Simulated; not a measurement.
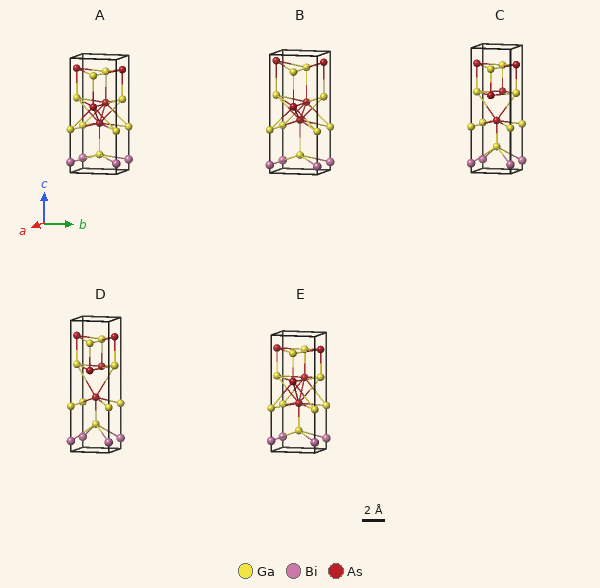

5 geometries from one relaxation of a crystal of Ga4BiAs3 (built on the Ca4GaSi3-25 type type), in shuffled order. A ball-and-stick model of the cell of the calculation, seen slightly off an axis.

Level of theory: DFT, PBEsol, plane waves, PAW. (plane-wave cutoff 420 eV; k-point mesh 6 × 4 × 2; occupations fermi dirac; smearing width 0.03 eV; no spin polarisation; cell and atoms relaxed; force threshold 0.01 eV/Å; at most 120 steps)

> Order the frames from highest to lowest energy.

B, A, E, C, D. They are steps 0, 2, 4, 6, 17, at +314 meV per atom, +131 meV per atom, +77.4 meV per atom, +22.8 meV per atom relative to the last. The largest moves relative to the cell, 0.73 Å, are those of Ga and As atoms. Largest moves by element: As 0.73 Å, Ga 0.73 Å, Bi 0.15 Å. The volume changes by −19.7 %, with a 4.098 → 3.730 Å (−9.0 %), b 4.609 → 3.670 Å (−20.4 %), c 11.049 → 12.237 Å (+10.7 %). Some distances before and after: As–Ga 3.276 → 4.437 Å, As–Ga 3.260 → 2.496 Å, As–As 2.515 → 3.272 Å, As–Ga 3.233 → 2.539 Å. Bond angles that change, for instance: Bi–As–Bi 106.1° → 71.5°, Bi–Ga–Bi 151.4° → 122.1°, Bi–Ga–Bi 92.8° → 75.7°. The space group stays Pmm2 (No. 25). After 13 accepted moves (17 points after the start) the energy has fallen by 314 meV per atom. The largest force component goes from 2.8 to 0.0064 eV/Å. Pressure: −0.70 GPa at the start and −0.01 GPa at the end. The line search rejected the trial steps at points 7, 10 of the run, counted from 0. The SCF was repeated twice at an unchanged geometry on a basis and grid sized afresh for the cell, which shifted the energy by 0.2 meV per atom at most.

Time and hardware: the PBEsol relaxation behind this (8 atoms in its input) needed 2.4 min (wall time) on 4 threads of Arm Neoverse V2, with a peak memory of 0.72 GiB. The command was `dft run input.yaml --threads 4 --pin off --max-ram 4608MiB --backend cpu --events-out ev --progress --plain --runs-dir out`. The host was shared with other jobs. The program was a development build.
